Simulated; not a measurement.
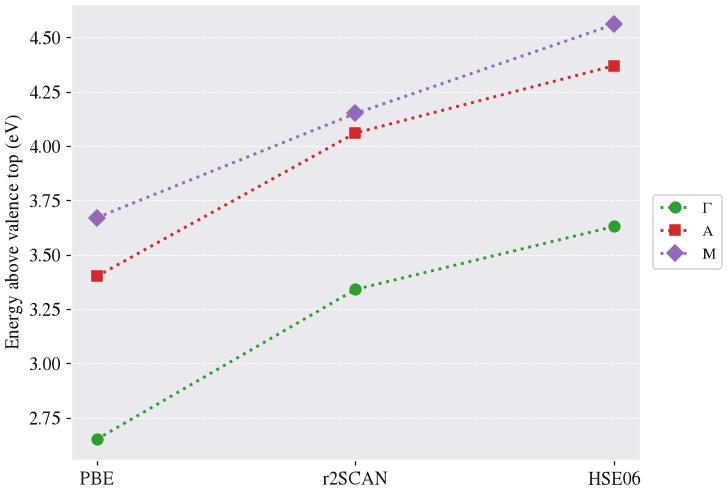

Lowest conduction level at each named k point, counted from the valence-band top at Γ, by several methods on one cell of MgSe, space group P6_3mc, 8 atoms in the cell, relaxed with r2SCAN; a = 4.214 Å, c = 13.683 Å (hexagonal axes). All runs are without spin-orbit coupling and carry no moments.

| method | program | Γ (eV) | A (eV) | M (eV) |
| --- | --- | --- | --- | --- |
| PBE | unnamed code | 2.65 | 3.40 | 3.67 |
| r2SCAN | unnamed code | 3.34 | 4.06 | 4.15 |
| HSE06 | unnamed code | 3.63 | 4.37 | 4.56 |

Question: One method is left out: PBE0. Predict its row. It was run as: PBE0, built-in PAW set, 6×6×2 k mesh, 420 eV cutoff, fixed occupations.

Answer: PBE0 keeps the long-range exact exchange that HSE06 screens off, so it lies above HSE06, here by 0.64 eV at Γ. PBE0 gives 4.27 eV at Γ, 5.04 eV at A and 5.23 eV at M, which is +1.62 eV from PBE at Γ.

Question: Does PBE0 shift these levels rigidly from PBE?

Answer: The shifts are +1.62 eV at Γ, +1.64 eV at A and +1.56 eV at M, and at points that aren't plotted +1.58 eV (L), +1.62 eV (K) and +1.61 eV (H): over the named points that both runs hold, a spread of 0.08 eV on a mean of 1.60 eV, so one shift describes them well.

Question: How do the methods rank at Γ?

Answer: From low to high: PBE 2.65, r2SCAN 3.34, HSE06 3.63, PBE0 4.27 eV.

Settings. PBE: built-in PAW set, 12×12×2 k mesh, 420 eV cutoff, Fermi-Dirac smearing of 0.02 eV. r2SCAN: built-in PAW set, 12×12×2 k mesh, 500 eV cutoff, fixed occupations. HSE06: built-in PAW set, 6×6×2 k mesh, 420 eV cutoff, fixed occupations.

Spin-orbit coupling is left out, which matters for Se. The usual form of MgSe is rocksalt. r2SCAN, HSE06 and PBE0: the PAW data sets were made with another functional. LDA, GGA and most meta-GGA functionals understate gaps.

Wall-clock times with 8 atoms in the input: PBE band structure, 28 s on 2 threads; r2SCAN single point, 31 s on 2 threads; HSE06 single point, 88 s on one NVIDIA H100 GPU, with 2 threads; PBE0 single point, 98 s on one NVIDIA H100 GPU, with 2 threads. They ran on 2 threads of AMD EPYC 7R13 (Zen 3), plus one NVIDIA H100 GPU for 2 of the runs. This isn't a like-for-like benchmark. The hosts were shared, and the program was a development build.
